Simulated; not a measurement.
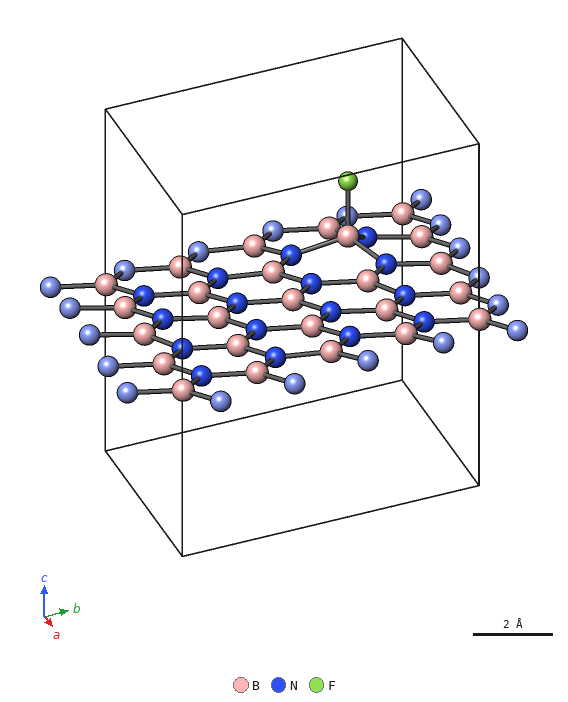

Figure 1. The starting structure (ball-and-stick view of the cell of the calculation, with the vacuum cut short, seen slightly off an axis; neighbours outside the cell are drawn fainter). Near neighbours in the crystal (not all of them lie inside the picture): B has 3 N at 1.43 to 1.46 Å; N has 3 B at 1.43 to 1.54 Å; B has 1 F at 1.45 Å and 3 N at 1.54 Å; F has 1 B at 1.45 Å.

**Nudged elastic band of B$_{16}$N$_{16}$F (part 1 of 2)**

System: B$_{16}$N$_{16}$F (slab, 33 atoms in the cell).
Method: DFT PBE-D3(BJ), scalar-relativistic, plane waves, PAW, spin-polarised.

The run did not end well. One setting was made poor on purpose. It belongs to a series of runs on one base structure; here: band between the two ends.

Input file:
```yaml
crystal:
  lattice:
    - [10.04, 0.0, 0.0]
    - [-5.02, 8.694895, 0.0]
    - [0.0, 0.0, 12.0]
  atoms:
    - { symbol: B, position: [-0.00084403, 0.0031476, 0.07542846] }
    - { symbol: "N", position: [0.16561088, 0.08666191, 0.0763291] }
    - { symbol: B, position: [-0.0008521, 0.25271904, 0.0754387] }
    - { symbol: "N", position: [0.16563997, 0.33570883, 0.07630241] }
    - { symbol: B, position: [0.00014309, 0.50207496, 0.08288702] }
    - { symbol: "N", position: [0.16439558, 0.5832692, 0.08805943], spin: 0.08 }
    - { symbol: B, position: [0.00010734, 0.75482408, 0.08285099] }
    - { symbol: "N", position: [0.16440288, 0.83788715, 0.08798698], spin: 0.08 }
    - { symbol: B, position: [0.24745375, 0.00217751, 0.08285377] }
    - { symbol: "N", position: [0.41570981, 0.08590965, 0.0834274], spin: 0.07 }
    - { symbol: B, position: [0.24853435, 0.25262452, 0.07686074] }
    - { symbol: "N", position: [0.41568972, 0.33621904, 0.07930767] }
    - { symbol: B, position: [0.24748808, 0.50199746, 0.08287649] }
    - { symbol: "N", position: [0.41571598, 0.58653768, 0.08346901], spin: 0.07 }
    - { symbol: B, position: [0.24922782, 0.75300383, 0.12361943] }
    - { symbol: "N", position: [0.41903324, 0.83789287, 0.08807264], spin: 0.08 }
    - { symbol: B, position: [0.50027666, 0.00223052, 0.08295796] }
    - { symbol: "N", position: [0.66657678, 0.08666668, 0.07647503] }
    - { symbol: B, position: [0.49922357, 0.25287013, 0.08040247] }
    - { symbol: "N", position: [0.66609893, 0.336216, 0.07934505] }
    - { symbol: B, position: [0.4992154, 0.50307123, 0.08047631] }
    - { symbol: "N", position: [0.66609463, 0.58665112, 0.07941307] }
    - { symbol: B, position: [0.50026769, 0.75483341, 0.08294523] }
    - { symbol: "N", position: [0.66655197, 0.83665199, 0.07642587] }
    - { symbol: B, position: [0.74953784, 0.00314774, 0.07555041] }
    - { symbol: "N", position: [0.91592213, 0.08633705, 0.07440537] }
    - { symbol: B, position: [0.74971463, 0.25264598, 0.07695214] }
    - { symbol: "N", position: [0.91568115, 0.33573333, 0.07636423] }
    - { symbol: B, position: [0.74937978, 0.50306944, 0.08043746] }
    - { symbol: "N", position: [0.9163639, 0.58656119, 0.08336778], spin: 0.07 }
    - { symbol: B, position: [0.74968298, 0.7538212, 0.07697285] }
    - { symbol: "N", position: [0.91564338, 0.83668367, 0.07635544] }
    - { symbol: F, position: [0.2492223, 0.75310348, 0.24454864] }
magnetization:
  spin_polarized: true
basis:
  ecutwfc: 420.0
kpoints:
  mp_grid: { grid: [1, 1, 1] }
hamiltonian:
  xc: pbe
  dispersion: d3bj
scf:
  occupations: { method: gaussian, width: 0.02 }
  lower_state_search: "off"
  max_iter: 62
neb:
  images: 3
  f_tol: 0.05
  max_iterations: 42
  order_check: false
  final_atoms:
    - { symbol: B, position: [-0.00046216, 0.00314774, 0.07555041] }
    - { symbol: "N", position: [0.16592213, 0.08633705, 0.07440537] }
    - { symbol: B, position: [-0.00028537, 0.25264598, 0.07695214] }
    - { symbol: "N", position: [0.16568115, 0.33573333, 0.07636423] }
    - { symbol: B, position: [-0.00062022, 0.50306944, 0.08043746] }
    - { symbol: "N", position: [0.1663639, 0.58656119, 0.08336778] }
    - { symbol: B, position: [-0.00031702, 0.7538212, 0.07697285] }
    - { symbol: "N", position: [0.16564338, 0.83668367, 0.07635544] }
    - { symbol: B, position: [0.24915597, 0.0031476, 0.07542846] }
    - { symbol: "N", position: [0.41561088, 0.08666191, 0.0763291] }
    - { symbol: B, position: [0.2491479, 0.25271904, 0.0754387] }
    - { symbol: "N", position: [0.41563997, 0.33570883, 0.07630241] }
    - { symbol: B, position: [0.25014309, 0.50207496, 0.08288702] }
    - { symbol: "N", position: [0.41439558, 0.5832692, 0.08805943] }
    - { symbol: B, position: [0.25010734, 0.75482408, 0.08285099] }
    - { symbol: "N", position: [0.41440288, 0.83788715, 0.08798698] }
    - { symbol: B, position: [0.49745375, 0.00217751, 0.08285377] }
    - { symbol: "N", position: [0.66570981, 0.08590965, 0.0834274] }
    - { symbol: B, position: [0.49853435, 0.25262452, 0.07686074] }
    - { symbol: "N", position: [0.66568972, 0.33621904, 0.07930767] }
    - { symbol: B, position: [0.49748808, 0.50199746, 0.08287649] }
    - { symbol: "N", position: [0.66571598, 0.58653768, 0.08346901] }
    - { symbol: B, position: [0.49922782, 0.75300383, 0.12361943] }
    - { symbol: "N", position: [0.66903324, 0.83789287, 0.08807264] }
    - { symbol: B, position: [0.75027666, 0.00223052, 0.08295796] }
    - { symbol: "N", position: [0.91657678, 0.08666668, 0.07647503] }
    - { symbol: B, position: [0.74922357, 0.25287013, 0.08040247] }
    - { symbol: "N", position: [0.91609893, 0.336216, 0.07934505] }
    - { symbol: B, position: [0.7492154, 0.50307123, 0.08047631] }
    - { symbol: "N", position: [0.91609463, 0.58665112, 0.07941307] }
    - { symbol: B, position: [0.75026769, 0.75483341, 0.08294523] }
    - { symbol: "N", position: [0.91655197, 0.83665199, 0.07642587] }
    - { symbol: F, position: [0.4992223, 0.75310348, 0.24454864] }
```

Run on 2 threads of Arm Neoverse N1, 16 GiB of memory available, shared host.

Run as:
```bash
dft run input.yaml --threads 2 --pin off --max-ram 5120MiB --backend cpu --events-out ev --progress --plain --runs-dir out
```

Log:
```
Warning: neb: disabling space-group detection — the band's intermediate images generally break the endpoint symmetry, so no spatial operation reduces the k-mesh or symmetrises the density, except that a semilocal band can use its path's symmetry ahead of convergence; time reversal is kept, so that k and −k are solved as one point where they differ and the mesh holds both, and exact exchange and, on two spinor components, a DFT+U term hold to it where the run has them: on two components no moment then forms, and a state that bears one, which a typed moment (crystal.atoms[].spin; refused beside efield: under a hybrid functional) reaches, can lie lower, under hf by electronvolts; crystal.symmetry.detect: false (a key that needs symmetry detection or time reversal refuses this as the deck is read) with time_reversal: false beside it drops time reversal too
Engine: dft, aarch64-unknown-linux-gnu
Pseudopotentials: kind: paw
Pseudopotential: B, paw, valence charge 3, recommended cutoff 420 eV (normal), B.paw
Pseudopotential: N, paw, valence charge 5, recommended cutoff 420 eV (normal), N.paw
Pseudopotential: F, paw, valence charge 7, recommended cutoff 420 eV (normal), F.paw
Functional definition: PBE
  parameter kappa = 0.804
  parameter beta = 0.06672455060314922
  exchange = pbe_x(kappa = kappa, mu = beta*pi^2/3)
  correlation = pbe_c(beta = beta)
parallel-image band execution: 2 concurrent image workers
NEB image 0
Crystal: 33 atoms, lattice volume = 1047.561 Å³
Basis set: ecut = 420 eV, 20465 PW (Γ), exchange–correlation on 144×144×162 points (8 copies of the dense FFT grid, shifted against one another)
Bands: 101, of which v1, the nominal top of the filled ones, is band 68 counted from 1 (67 counted from 0)
Symmetry: 1 space group operations
k-points: 1
Non-local potential: B, projectors of the file, l = 0: 2, l = 1: 2, l = 2: 1
Non-local potential: N, projectors of the file, l = 0: 2, l = 1: 2, l = 2: 1
Non-local potential: F, projectors of the file, l = 0: 2, l = 1: 2, l = 2: 1
PAW form: soft (Blöchl's): semilocal exchange-correlation on the pseudo side does not see the compensation charge
PAW one-centre angular grid: B, 110 points (default); XC on 64 Gauss nodes
PAW one-centre angular grid: N, 110 points (default); XC on 64 Gauss nodes
PAW one-centre angular grid: F, 110 points (default); XC on 64 Gauss nodes
Initial density: superposition of atomic densities (neutral atoms: chi_scale 0, normalization atom)
Starting moments: Σ|m| = 0.45 μB on 6 of 33 sites
Initial wavefunctions: pseudopotential atomic-orbital guess
Functional: x = pbe(κ = 0.804, μ = 0.2195149727645171), c = pbe(β = 0.06672455060314922)
SCF iter   1: F=—  HF=-9515.586499 eV  |F-HF|=—  |Δ(HF+E_count)|=         —  Δρ=4.41e-2 (↑4.41e-2 ↓4.27e-2)  dr2=7.96e1  dr2_m=8.59e-2  M=0.995 μB ∫|m|=1.026 μB  β_m=1.00  ethr=3.10e-3  ⟨swp⟩=8.0  Hψ=1045  notcnv=0  defer=28
preconditioner: auto → Resta (q_TF=auto, 1.939 Å⁻¹)  ε∞=1.6  [insulator: Δε(μ)=0.080 eV  Ē_g=16.784 eV  σ=0.020 eV  W_gap=1.00  n_scr=120 (ndim 8)  ℏωp=13.3 eV  f_vac=0.631  D(μ)=1.05/eV (n_scr^D=0)  ε∞_Penn≈1.6  vacuum switching on, ρ_ref=2.0e-2 e/Å³]
spin=Collinear: Resta preconditioning applied to the charge; magnetization (m = ρ↑ − ρ↓) channel mixes plain (no charge-response kernel on spin).
SCF iter   2: F=—  HF=-9493.611149 eV  |F-HF|=—  |Δ(HF+E_count)|=    2.20e1  Δρ=2.06e-2 (↑2.06e-2 ↓2.05e-2)  dr2=1.70e1  dr2_m=4.98e-3  M=1.000 μB ∫|m|=1.140 μB  β_m=1.00  ethr=3.10e-3  ⟨swp⟩=4.0  Hψ=502  notcnv=0  defer=48
SCF iter   3: F=—  HF=-9488.117979 eV  |F-HF|=—  |Δ(HF+E_count)|=    5.49e0  Δρ=1.05e-2 (↑1.05e-2 ↓1.05e-2)  dr2=2.82e0  dr2_m=2.35e-4  M=1.000 μB ∫|m|=1.201 μB  β_m=1.00  ethr=3.10e-3  ⟨swp⟩=3.0  Hψ=308  notcnv=0  defer=48
SCF iter   4: F=—  HF=-9487.239816 eV  |F-HF|=—  |Δ(HF+E_count)|=   8.78e-1  Δρ=1.87e-3 (↑1.87e-3 ↓1.87e-3)  dr2=6.29e-2  dr2_m=8.19e-5  M=1.000 μB ∫|m|=1.222 μB  β_m=0.30  ethr=2.09e-3  ⟨swp⟩=2.0  Hψ=362  notcnv=0  defer=58
SCF iter   5: F=—  HF=-9487.247508 eV  |F-HF|=—  |Δ(HF+E_count)|=   7.69e-3  Δρ=1.07e-3 (↑1.05e-3 ↓1.07e-3)  dr2=2.45e-2  dr2_m=1.25e-4  M=1.000 μB ∫|m|=1.225 μB  β_m=0.30  ethr=4.66e-5  ⟨swp⟩=2.0  Hψ=286  notcnv=0  defer=58
SCF iter   6: F=—  HF=-9487.255334 eV  |F-HF|=—  |Δ(HF+E_count)|=   7.83e-3  Δρ=9.15e-4 (↑3.72e-4 ↓9.15e-4)  dr2=2.00e-2  dr2_m=1.22e-3  M=1.000 μB ∫|m|=1.228 μB  β_m=0.30  ethr=1.81e-5  ⟨swp⟩=2.0  Hψ=210  notcnv=0  defer=58
SCF iter   7: F=—  HF=-9487.255117 eV  |F-HF|=—  |Δ(HF+E_count)|=   2.17e-4  Δρ=1.41e-4 (↑1.41e-4 ↓1.39e-4)  dr2=4.23e-4  dr2_m=4.16e-5  M=1.000 μB ∫|m|=1.230 μB  β_m=0.30  ethr=1.48e-5  ⟨swp⟩=2.0  Hψ=150  notcnv=0  defer=58
SCF iter   8: F=—  HF=-9487.255605 eV  |F-HF|=—  |Δ(HF+E_count)|=   4.87e-4  Δρ=1.15e-4 (↑9.01e-5 ↓1.15e-4)  dr2=2.04e-4  dr2_m=5.07e-5  M=1.000 μB ∫|m|=1.232 μB  β_m=0.30  ethr=3.13e-7  ⟨swp⟩=2.0  Hψ=247  notcnv=0  defer=58
Mixer restart at iter 8: flushing history
spin-set hold released at iteration 8 (site moments contracting): the magnetisation degrees of freedom join the quasi-Newton model from the next iteration; the mixer history was flushed
SCF iter   9: F=—  HF=-9487.255769 eV  |F-HF|=—  |Δ(HF+E_count)|=   1.65e-4  Δρ=9.27e-5 (↑6.90e-5 ↓9.27e-5)  dr2=1.69e-4  dr2_m=2.88e-5  M=1.000 μB ∫|m|=1.234 μB  β_m=0.33  ethr=1.51e-7  ⟨swp⟩=2.0  Hψ=247  notcnv=0  defer=58
SCF iter  10: F=—  HF=-9487.255860 eV  |F-HF|=—  |Δ(HF+E_count)|=   9.07e-5  Δρ=1.06e-4 (↑5.11e-5 ↓1.06e-4)  dr2=1.90e-4  dr2_m=3.42e-5  M=1.000 μB ∫|m|=1.235 μB  β_m=0.17  ethr=1.25e-7  ⟨swp⟩=2.0  Hψ=249  notcnv=0  defer=58
SCF iter  11: F=—  HF=-9487.255919 eV  |F-HF|=—  |Δ(HF+E_count)|=   5.87e-5  Δρ=3.57e-5 (↑3.13e-5 ↓3.57e-5)  dr2=5.35e-6  dr2_m=8.26e-6  M=1.000 μB ∫|m|=1.237 μB  β_m=0.43  ethr=1.25e-7  ⟨swp⟩=2.0  Hψ=185  notcnv=0  defer=58
SCF iter  12: F=—  HF=-9487.256059 eV  |F-HF|=—  |Δ(HF+E_count)|=   1.41e-4  Δρ=8.80e-6 (↑6.73e-6 ↓8.80e-6)  dr2=5.43e-7  dr2_m=4.54e-7  M=1.000 μB ∫|m|=1.240 μB  β_m=0.50  ethr=3.96e-9  ⟨swp⟩=2.5  Hψ=338  notcnv=0  defer=58
SCF iter  13: F=—  HF=-9487.256060 eV  |F-HF|=—  |Δ(HF+E_count)|=   5.96e-7  Δρ=3.81e-6 (↑3.81e-6 ↓3.77e-6)  dr2=1.90e-7  dr2_m=9.66e-8  M=1.000 μB ∫|m|=1.241 μB  β_m=0.52  ethr=7.41e-11  ⟨swp⟩=4.5  Hψ=618  notcnv=0
SCF iter  14: F=—  HF=-9487.256060 eV  |F-HF|=—  |Δ(HF+E_count)|=   1.62e-7  Δρ=3.68e-6 (↑1.65e-6 ↓3.68e-6)  dr2=1.47e-7  dr2_m=5.54e-8  M=1.000 μB ∫|m|=1.241 μB  β_m=0.55  ethr=7.41e-11  ⟨swp⟩=4.0  Hψ=595  notcnv=0
SCF iter  15: F=—  HF=-9487.256060 eV  |F-HF|=—  |Δ(HF+E_count)|=   5.89e-8  Δρ=3.44e-6 (↑1.14e-6 ↓3.44e-6)  dr2=3.24e-7  dr2_m=1.88e-8  M=1.000 μB ∫|m|=1.241 μB  β_m=0.40  ethr=1.09e-10  ⟨swp⟩=2.5  Hψ=261  notcnv=0  defer=58
iter 16 did not close the SCF: its close was put off for a magnetic moment that had not settled (scf_convergence_deferred on its scf_iter line)
SCF iter  16: F=-9487.256060 eV  HF=-9487.256060 eV  |F-HF|=2.15e-9  |Δ(HF+E_count)|=   2.70e-8  Δρ=6.21e-7 (↑5.72e-7 ↓6.21e-7)  dr2=2.24e-9  dr2_m=2.84e-9  M=1.000 μB ∫|m|=1.241 μB  β_m=0.45  ethr=7.41e-11  ⟨swp⟩=2.0  Hψ=495  notcnv=0
iter 17 did not close the SCF: its close was put off for a magnetic moment that had not settled (scf_convergence_deferred on its scf_iter line)
SCF iter  17: F=-9487.256060 eV  HF=-9487.256060 eV  |F-HF|=4.17e-10  |Δ(HF+E_count)|=   3.35e-9  Δρ=3.75e-7 (↑2.74e-7 ↓3.75e-7)  dr2=6.62e-10  dr2_m=8.98e-10  M=1.000 μB ∫|m|=1.241 μB  β_m=0.63  ethr=1.66e-12  ⟨swp⟩=1.0  Hψ=488  notcnv=0
SCF iter  18: F=-9487.256060 eV  HF=-9487.256060 eV  |F-HF|=1.44e-10  |Δ(HF+E_count)|=  9.51e-10  Δρ=1.49e-7 (↑1.14e-7 ↓1.49e-7)  dr2=3.11e-10  dr2_m=1.08e-10  M=1.000 μB ∫|m|=1.241 μB  ethr=1.00e-12  ⟨swp⟩=1.0  Hψ=484  notcnv=0
SCF 1 converged in 18 iterations: F = -9487.256060 eV  dr2 = 3.11e-10
  greatest PAW one-centre occupation: 0.931 electrons in one spin orbital (limit 2), on the F atom at site 32 (counted from 0), in its partial waves of l = 0
NSCF: frozen V_eff on 1 k-points
NEB image 4
SCF iter   1: F=—  HF=-9515.570399 eV  |F-HF|=—  |Δ(HF+E_count)|=         —  Δρ=4.40e-2 (↑4.40e-2 ↓4.29e-2)  dr2=7.95e1  dr2_m=8.57e-2  M=0.881 μB ∫|m|=0.925 μB  β_m=0.30  ethr=3.10e-3  ⟨swp⟩=8.0  Hψ=1046  notcnv=0  defer=28
preconditioner: auto → Resta (q_TF=auto, 1.939 Å⁻¹)  ε∞=1.6  [insulator: Δε(μ)=0.044 eV  Ē_g=16.784 eV  σ=0.020 eV  W_gap=0.88  n_scr=120 (ndim 8)  ℏωp=13.3 eV  f_vac=0.631  D(μ)=16.74/eV (n_scr^D=84)  ε∞_Penn≈1.6  vacuum switching on, ρ_ref=2.0e-2 e/Å³]
[...]
spin=Collinear: Resta preconditioning applied to the charge; magnetization (m = ρ↑ − ρ↓) channel mixes plain (no charge-response kernel on spin).
Mixer restart at iter 8: flushing history
spin-set hold released at iteration 8 (site moments contracting): the magnetisation degrees of freedom join the quasi-Newton model from the next iteration; the mixer history was flushed
NSCF: frozen V_eff on 1 k-points
NEB end point (image 0): max|allowed force component| = 2.765e-2 eV/Å (the criterion of neb.relax_end_points is 1.000e-2)
NEB end point (image 4): max|allowed force component| = 2.764e-2 eV/Å (the criterion of neb.relax_end_points is 1.000e-2)
NEB image 1
preconditioner: auto → Resta (q_TF=auto, 1.939 Å⁻¹)  ε∞=1.6  [insulator: Δε(μ)=0.048 eV  Ē_g=16.698 eV  σ=0.020 eV  W_gap=0.91  n_scr=120 (ndim 8)  ℏωp=13.3 eV  f_vac=0.630  D(μ)=13.76/eV (n_scr^D=70)  ε∞_Penn≈1.6  vacuum switching on, ρ_ref=2.0e-2 e/Å³]
spin=Collinear: Resta preconditioning applied to the charge; magnetization (m = ρ↑ − ρ↓) channel mixes plain (no charge-response kernel on spin).
Mixer restart at iter 7: flushing history
spin-set hold released at iteration 7 (site moments contracting): the magnetisation degrees of freedom join the quasi-Newton model from the next iteration; the mixer history was flushed
  greatest PAW one-centre occupation: 0.935 electrons in one spin orbital (limit 2), on the F atom at site 32 (counted from 0), in its partial waves of l = 0
NEB image 2
preconditioner: auto → Resta (q_TF=auto, 1.939 Å⁻¹)  ε∞=1.6  [insulator: Δε(μ)=0.041 eV  Ē_g=16.644 eV  σ=0.020 eV  W_gap=0.85  n_scr=120 (ndim 8)  ℏωp=13.3 eV  f_vac=0.629  D(μ)=19.59/eV (n_scr^D=108)  ε∞_Penn≈1.6  vacuum switching on, ρ_ref=2.0e-2 e/Å³]
spin=Collinear: Resta preconditioning applied to the charge; magnetization (m = ρ↑ − ρ↓) channel mixes plain (no charge-response kernel on spin).
Mixer restart at iter 7: flushing history
spin-set hold released at iteration 7 (site moments contracting): the magnetisation degrees of freedom join the quasi-Newton model from the next iteration; the mixer history was flushed
  greatest PAW one-centre occupation: 0.939 electrons in one spin orbital (limit 2), on the F atom at site 32 (counted from 0), in its partial waves of l = 0
NEB image 3
preconditioner: auto → Resta (q_TF=auto, 1.939 Å⁻¹)  ε∞=1.6  [insulator: Δε(μ)=0.048 eV  Ē_g=16.698 eV  σ=0.020 eV  W_gap=0.91  n_scr=120 (ndim 8)  ℏωp=13.3 eV  f_vac=0.630  D(μ)=13.74/eV (n_scr^D=70)  ε∞_Penn≈1.6  vacuum switching on, ρ_ref=2.0e-2 e/Å³]
spin=Collinear: Resta preconditioning applied to the charge; magnetization (m = ρ↑ − ρ↓) channel mixes plain (no charge-response kernel on spin).
Mixer restart at iter 9: flushing history
spin-set hold released at iteration 9 (site moments contracting): the magnetisation degrees of freedom join the quasi-Newton model from the next iteration; the mixer history was flushed
NEB iter   1: max|band force component| = 1.953e0 eV/Å  barrier→ = 1.2262 eV  barrier← = 1.2262 eV  Δτ_max = 0.1782 Å  (90 SCF iters)
  M     (μB):  +1.0000  +1.0000  +1.0000  +1.0000  +1.0000
  M_abs (μB):   1.2416   1.1684   1.1094   1.1684   1.2417
NEB image 1
Initial density: handed on by an earlier stage of this run
Starting moments: Σ|m| = 0.45 μB on 6 of 33 sites; this step starts from the density that it was given
Initial wavefunctions: those handed on with the density
preconditioner: auto → Resta (q_TF=auto, 1.939 Å⁻¹)  ε∞=1.9  [insulator: Δε(μ)=0.368 eV  Ē_g=14.265 eV  σ=0.020 eV  W_gap=1.00  n_scr=120 (ndim 8)  ℏωp=13.3 eV  f_vac=0.674  D(μ)=0.00/eV (n_scr^D=0)  ε∞_Penn≈1.9  vacuum switching on, ρ_ref=1.5e-2 e/Å³]
spin=Collinear: Resta preconditioning applied to the charge; magnetization (m = ρ↑ − ρ↓) channel mixes plain (no charge-response kernel on spin).
NEB image 2
preconditioner: auto → Resta (q_TF=auto, 1.939 Å⁻¹)  ε∞=1.9  [insulator: Δε(μ)=0.794 eV  Ē_g=14.240 eV  σ=0.020 eV  W_gap=1.00  n_scr=120 (ndim 8)  ℏωp=13.3 eV  f_vac=0.674  D(μ)=0.00/eV (n_scr^D=0)  ε∞_Penn≈1.9  vacuum switching on, ρ_ref=1.5e-2 e/Å³]
spin=Collinear: Resta preconditioning applied to the charge; magnetization (m = ρ↑ − ρ↓) channel mixes plain (no charge-response kernel on spin).
NEB image 3
preconditioner: auto → Resta (q_TF=auto, 1.939 Å⁻¹)  ε∞=1.9  [insulator: Δε(μ)=0.369 eV  Ē_g=14.264 eV  σ=0.020 eV  W_gap=1.00  n_scr=120 (ndim 8)  ℏωp=13.3 eV  f_vac=0.674  D(μ)=0.00/eV (n_scr^D=0)  ε∞_Penn≈1.9  vacuum switching on, ρ_ref=1.5e-2 e/Å³]
spin=Collinear: Resta preconditioning applied to the charge; magnetization (m = ρ↑ − ρ↓) channel mixes plain (no charge-response kernel on spin).
NEB iter   2: max|band force component| = 1.006e0 eV/Å  barrier→ = 0.7563 eV  barrier← = 0.7563 eV  Δτ_max = 0.1569 Å  (37 SCF iters)
[... from here on the SCF iterations and repeated set-up lines of each step are left out, up to the last step ...]
NEB image 1
NEB image 2
NEB image 3
```

Cost: the PBE-D3(BJ) path search behind this (33 atoms in its input) lasted 12 min of wall time on 2 threads of Arm Neoverse N1. The machine was shared with other jobs. The program was a development build.
